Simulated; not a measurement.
**Two runs on In$_{3}$Ga$_{5}$N$_{8}$**

System: In$_{3}$Ga$_{5}$N$_{8}$ (Cm, 16 atoms in the cell).
Method of the first run: DFT PBEsol, scalar-relativistic, plane waves, PAW, no spin polarisation.

The structure was built on a prototype by a generator; it need not be a known phase. Text and figures count atoms from 1; the logs count them from 0 in places.

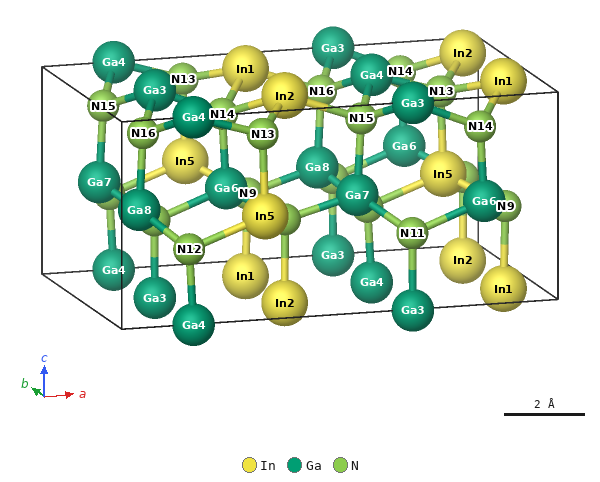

Fig. 1: The input geometry (ball-and-stick view of the cell 2 times as large as that of the calculation, set on its symmetry axes, seen slightly off an axis; atoms are numbered from 1 in the order of the input).

### Input, the first run
```yaml
crystal:
  lattice:
    - [-0.0051954492, -0.002999594, -5.3632241054]
    - [3.3471450019, 5.7515020957, 0.0063985462]
    - [3.3073744239, -5.7285405418, 0.0]
  atoms:
    - { symbol: In, position: [0.0012424251, 0.160169725, 0.3248532857] }
    - { symbol: In, position: [0.0012424251, 0.160169725, 0.8353164393] }
    - { symbol: Ga, position: [0.0047463432, 0.6654079517, 0.3327039758] }
    - { symbol: Ga, position: [0.0019078238, 0.6712474917, 0.8356237458] }
    - { symbol: In, position: [0.5014768896, 0.3425924847, 0.6712962424] }
    - { symbol: Ga, position: [0.4999866286, 0.3387029891, 0.1693514945] }
    - { symbol: Ga, position: [0.5021334005, 0.8290335085, 0.6650577597] }
    - { symbol: Ga, position: [0.5021334005, 0.8290335085, 0.1639757488] }
    - { symbol: "N", position: [0.6011839474, 0.1551440694, 0.3123587104] }
    - { symbol: "N", position: [0.6011839474, 0.1551440694, 0.8427853591] }
    - { symbol: "N", position: [0.6318286096, 0.6678670353, 0.3339335176] }
    - { symbol: "N", position: [0.6365574175, 0.6914316029, 0.8457158014] }
    - { symbol: "N", position: [0.1041674787, 0.3546644189, 0.6773322094] }
    - { symbol: "N", position: [0.1400999182, 0.3574533144, 0.1787266572] }
    - { symbol: "N", position: [0.1350546724, 0.8109690528, 0.6547415617] }
    - { symbol: "N", position: [0.1350546724, 0.8109690528, 0.1562274911] }
basis:
  ecutwfc: 420
kpoints:
  mp_grid: { grid: [4, 2, 2] }
  band_path: { path: [[0.0, 0.0, 0.0], [0.05, 0.0, 0.0]], npoints: 1 }
hamiltonian:
  xc: pbesol
scf:
  occupations: { method: gaussian, width: 0.02 }
  n_extra_bands: 11
output:
  forces: true
  stress: true
  eigenvalues: true
```

Launched with:
```bash
dft run input.yaml --threads 4 --pin off --max-ram 10240MiB --backend cpu --events-out ev --progress --plain --runs-dir out
```

Hardware: 4 threads of AMD EPYC (Zen 3), 189 GiB of memory available, shared host.

### Output, shortened to warnings, some set-up lines, iterations and results (the first run)
```
Basis set: ecut = 420 eV, 3963 PW (Γ), exchange–correlation on 72×90×90 points (8 copies of the dense FFT grid, shifted against one another)
Symmetry: 2 space group operations
k-points: 9 of 16 (time reversal used)
Initial density: superposition of atomic densities (neutral atoms: chi_scale 0, normalization atom), corrected by the library's trained network
[...]
SCF iter   1: F=—  HF=-38324.968621 eV  |F-HF|=—  |Δ(HF+E_count)|=         —  Δρ=1.22e-2  dr2=2.97e-1  ethr=1.77e-3  ⟨swp⟩=6.9  Hψ=2733  notcnv=0  defer=1
SCF iter   2: F=—  HF=-38324.887726 eV  |F-HF|=—  |Δ(HF+E_count)|=   8.09e-2  Δρ=2.08e-3  dr2=7.17e-3  ethr=2.06e-4  ⟨swp⟩=2.0  Hψ=1133  notcnv=0  defer=32
SCF iter   3: F=—  HF=-38324.886361 eV  |F-HF|=—  |Δ(HF+E_count)|=   1.37e-3  Δρ=8.76e-4  dr2=1.29e-3  ethr=4.98e-6  ⟨swp⟩=2.3  Hψ=1216  notcnv=0  defer=32
SCF iter   4: F=—  HF=-38324.886315 eV  |F-HF|=—  |Δ(HF+E_count)|=   4.64e-5  Δρ=3.09e-4  dr2=2.04e-4  ethr=8.94e-7  ⟨swp⟩=3.0  Hψ=1425  notcnv=0  defer=32
SCF iter   5: F=—  HF=-38324.886304 eV  |F-HF|=—  |Δ(HF+E_count)|=   1.07e-5  Δρ=1.35e-4  dr2=3.77e-5  ethr=1.41e-7  ⟨swp⟩=2.0  Hψ=1355  notcnv=0  defer=32
SCF iter   6: F=—  HF=-38324.886299 eV  |F-HF|=—  |Δ(HF+E_count)|=   5.11e-6  Δρ=3.95e-5  dr2=2.81e-6  ethr=2.62e-8  ⟨swp⟩=2.0  Hψ=1289  notcnv=0  defer=32
SCF iter   7: F=—  HF=-38324.886301 eV  |F-HF|=—  |Δ(HF+E_count)|=   1.86e-6  Δρ=8.83e-6  dr2=1.67e-7  ethr=1.95e-9  ⟨swp⟩=2.4  Hψ=1351  notcnv=0  defer=32
SCF iter   8: F=-38324.886301 eV  HF=-38324.886301 eV  |F-HF|=1.67e-8  |Δ(HF+E_count)|=   2.88e-8  Δρ=4.83e-6  dr2=3.99e-8  ethr=6.94e-11  ⟨swp⟩=10.8  Hψ=3255  notcnv=0
SCF 1 converged in 8 iterations: F = -38324.886301 eV  dr2 = 3.99e-8
NSCF: frozen V_eff on 2 k-points
SCF converged after 8 iterations
Free energy (F): -38324.886301 eV
Harris-Foulkes:  -38324.886301 eV  (|F-HF|=1.67e-8)
Internal energy: -38324.886301 eV  (E = F + TS)
E sigma→0 (E₀):  -38324.886301 eV
Fermi energy:    10.113289 eV
--- Per-component energies (eV) ---
  E_band       = -30.568268
  E_kinetic    = 2354.051419
  E_local      = -13650.803345  (includes V_loc(G=0)·N_el)
  E_nonlocal   = 3627.306197
  E_hartree    = 6000.045839
  E_xc         = -1453.302006
  E_vxc        = -1192.283312  (∫ρ·V_xc dr)
  E_paw        = -23010.429089  (= ΣΔE_a)
  E_vpaw       = -3168.940468  (= ΣTr[D̂ρ^β])
  E_aug_tail   = 0.000455  (compensation charges beyond the density's cutoff)
  E_ewald      = -12197.003158
  E_core_change = 5.247387  (= ΣΔE_core)
  E_smearing   = -0.000000  (= −TS)
  E_closure    = -0.000000  (closes the sum)
  Σ components = -38324.886301   (vs F -38324.886301, Δ=0.00e0)
--- Forces (eV/Å), atoms counted from 1 ---
  atom   1  In     0.00654581     0.00633180    -0.00363815
  atom   2  In     0.00875640     0.00250293    -0.00363815
  atom   3  Ga    -0.00693455    -0.00400367     0.00039764
  atom   4  Ga    -0.00750107    -0.00433075     0.00359525
  atom   5  In    -0.00165894    -0.00095779    -0.00275460
  atom   6  Ga    -0.01173033    -0.00677251     0.00672500
  atom   7  Ga     0.01005154    -0.00280495     0.00294001
  atom   8  Ga     0.00259661     0.01010737     0.00294001
  atom   9  N      0.00661273    -0.00307467     0.02062114
  atom  10  N      0.00064362     0.00726412     0.02062114
  atom  11  N     -0.00195195    -0.00112696    -0.01152426
  atom  12  N     -0.00330140    -0.00190606    -0.02075128
  atom  13  N     -0.00951677    -0.00549451     0.02446547
  atom  14  N     -0.00762757    -0.00440378    -0.01903729
  atom  15  N      0.00817758     0.00317986    -0.01049495
  atom  16  N      0.00684262     0.00549206    -0.01049495
  max |Σ_I F_I| component: 2.80e-5 eV/Å
--- Stress (GPa, compression-positive) ---
        0.125861      -0.014030       0.004553
       -0.014030       0.142061       0.002629
        0.004553       0.002628      -0.418316
  P = ⅓ Tr σ = -0.0501 GPa (-0.501 kbar)
```

The input of the second run differs as follows (lines with − go, lines with + come):
```diff
-  mp_grid: { grid: [4, 2, 2] }
-  band_path: { path: [[0.0, 0.0, 0.0], [0.05, 0.0, 0.0]], npoints: 1 }
+  mp_grid: { grid: [6, 6, 6] }
+  band_path: { path: [VBM, CBM], npoints: 2 }
-  n_extra_bands: 11
```

What does this change do to the results?

The free energy of the second run is 16.0 meV per atom lower, which comes mainly from the change of mesh; a solver setting shouldn't move a converged energy. The largest force goes from 0.027 to 0.002 eV/Å. The SCF takes 7 iterations against 8. The irreducible k-points go from 9 to 68. On the same kind of shared host the second run took about 18 times as long.

### Output, shortened to warnings, some set-up lines, iterations and results (the second run)
```
Basis set: ecut = 420 eV, 3963 PW (Γ), exchange–correlation on 72×90×90 points (8 copies of the dense FFT grid, shifted against one another)
Symmetry: 2 space group operations
k-points: 68 of 216 (time reversal used)
Initial density: superposition of atomic densities (neutral atoms: chi_scale 0, normalization atom), corrected by the library's trained network
[...]
SCF iter   1: F=—  HF=-38325.248680 eV  |F-HF|=—  |Δ(HF+E_count)|=         —  Δρ=1.35e-2  dr2=3.80e-1  ethr=1.77e-3  ⟨swp⟩=6.0  Hψ=22084  notcnv=0  defer=41
SCF iter   2: F=—  HF=-38325.158311 eV  |F-HF|=—  |Δ(HF+E_count)|=   9.04e-2  Δρ=4.99e-3  dr2=6.06e-2  ethr=2.64e-4  ⟨swp⟩=2.2  Hψ=8040  notcnv=0  defer=612
SCF iter   3: F=—  HF=-38325.143347 eV  |F-HF|=—  |Δ(HF+E_count)|=   1.50e-2  Δρ=9.80e-4  dr2=1.24e-3  ethr=4.21e-5  ⟨swp⟩=2.0  Hψ=7579  notcnv=0  defer=612
SCF iter   4: F=—  HF=-38325.143134 eV  |F-HF|=—  |Δ(HF+E_count)|=   2.14e-4  Δρ=4.17e-4  dr2=2.81e-4  ethr=8.64e-7  ⟨swp⟩=2.0  Hψ=9446  notcnv=0  defer=612
SCF iter   5: F=—  HF=-38325.143053 eV  |F-HF|=—  |Δ(HF+E_count)|=   8.02e-5  Δρ=9.48e-5  dr2=1.75e-5  ethr=1.95e-7  ⟨swp⟩=2.0  Hψ=9433  notcnv=0  defer=612
SCF iter   6: F=—  HF=-38325.143037 eV  |F-HF|=—  |Δ(HF+E_count)|=   1.63e-5  Δρ=3.24e-5  dr2=1.94e-6  ethr=1.22e-8  ⟨swp⟩=2.0  Hψ=10268  notcnv=0  defer=612
SCF iter   7: F=-38325.143037 eV  HF=-38325.143037 eV  |F-HF|=5.47e-9  |Δ(HF+E_count)|=   3.18e-7  Δρ=5.16e-6  dr2=4.69e-8  ethr=6.94e-11  ⟨swp⟩=9.6  Hψ=30458  notcnv=0
SCF 1 converged in 7 iterations: F = -38325.143037 eV  dr2 = 4.69e-8
NSCF: frozen V_eff on 68 k-points
NSCF: frozen V_eff on 68 k-points
NSCF: frozen V_eff on 68 k-points
NSCF: frozen V_eff on 49 k-points
NSCF: frozen V_eff on 5 k-points
NSCF: frozen V_eff on 5 k-points
NSCF: frozen V_eff on 5 k-points
NSCF: frozen V_eff on 5 k-points
NSCF: frozen V_eff on 5 k-points
NSCF: frozen V_eff on 3 k-points
SCF converged after 7 iterations
Free energy (F): -38325.143037 eV
Harris-Foulkes:  -38325.143037 eV  (|F-HF|=5.47e-9)
Internal energy: -38325.143037 eV  (E = F + TS)
E sigma→0 (E₀):  -38325.143037 eV
Fermi energy:    10.093930 eV
--- Per-component energies (eV) ---
  E_band       = -32.090808
  E_kinetic    = 2352.933794
  E_local      = -13648.694329  (includes V_loc(G=0)·N_el)
  E_nonlocal   = 3627.118007
  E_hartree    = 5998.321824
  E_xc         = -1453.530117
  E_vxc        = -1192.538711  (∫ρ·V_xc dr)
  E_paw        = -23009.536898  (= ΣΔE_a)
  E_vpaw       = -3167.556926  (= ΣTr[D̂ρ^β])
  E_aug_tail   = 0.000452  (compensation charges beyond the density's cutoff)
  E_ewald      = -12197.003158
  E_core_change = 5.247387  (= ΣΔE_core)
  E_smearing   = -0.000000  (= −TS)
  E_closure    = 0.000000  (closes the sum)
  Σ components = -38325.143037   (vs F -38325.143037, Δ=0.00e0)
--- Forces (eV/Å), atoms counted from 1 ---
  atom   1  In    -0.00038606     0.00000689    -0.00092290
  atom   2  In    -0.00018707    -0.00033778    -0.00092290
  atom   3  Ga    -0.00048333    -0.00027905     0.00055942
  atom   4  Ga     0.00006115     0.00003530    -0.00124204
  atom   5  In     0.00009952     0.00005746     0.00015260
  atom   6  Ga    -0.00136060    -0.00078554    -0.00100746
  atom   7  Ga    -0.00010339    -0.00018707    -0.00030917
  atom   8  Ga    -0.00021370     0.00000400    -0.00030917
  atom   9  N      0.00026289     0.00057131     0.00042758
  atom  10  N      0.00062622    -0.00005799     0.00042758
  atom  11  N      0.00063226     0.00036503    -0.00074309
  atom  12  N      0.00000186     0.00000107     0.00124825
  atom  13  N      0.00014537     0.00008393     0.00001477
  atom  14  N     -0.00003105    -0.00001792     0.00118977
  atom  15  N      0.00066927    -0.00007052     0.00068504
  atom  16  N      0.00027356     0.00061486     0.00068504
  max |Σ_I F_I| component: 6.67e-5 eV/Å
--- Stress (GPa, compression-positive) ---
       -0.002362      -0.000624      -0.001360
       -0.000624      -0.001641      -0.000785
       -0.001360      -0.000785      -0.001630
  P = ⅓ Tr σ = -0.0019 GPa (-0.019 kbar)
```

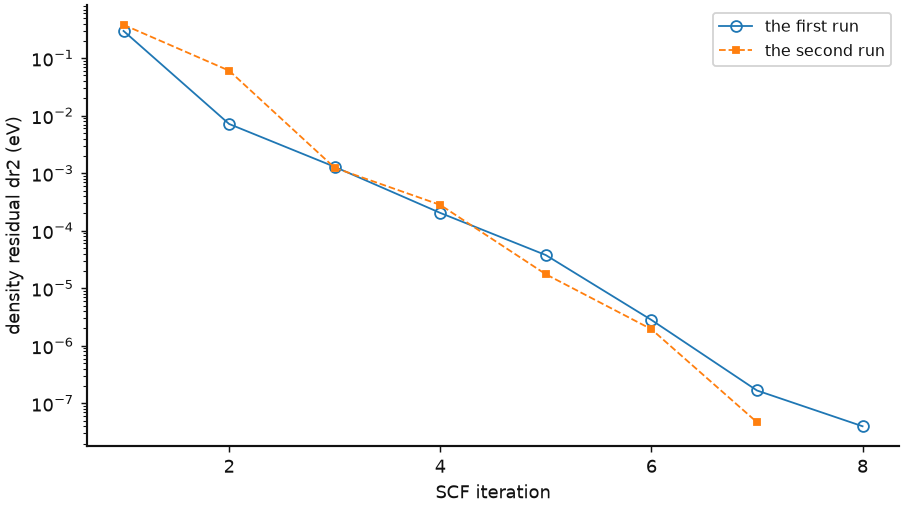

Fig. 2: Convergence of the two runs: density residual dr2 against the SCF iteration. The first run takes 8 iterations in all, and the second run takes 7.

### The two runs side by side

| quantity | the first run | the second run |
| --- | --- | --- |
| outcome | converged | converged |
| free energy per atom (eV) | −2395.3054 | −2395.3214 |
| gap on the mesh (eV) | 0.70 | 0.72 |
| pressure (GPa) | −0.05 | 0.00 |
| largest force (eV/Å) | 0.027 | 0.002 |
| SCF iterations | 8 | 7 |
| irreducible k-points | 9 | 68 |
| plane waves at Γ | 3963 | 3963 |
| wall time (shared host) | 10 s | 3.1 min |
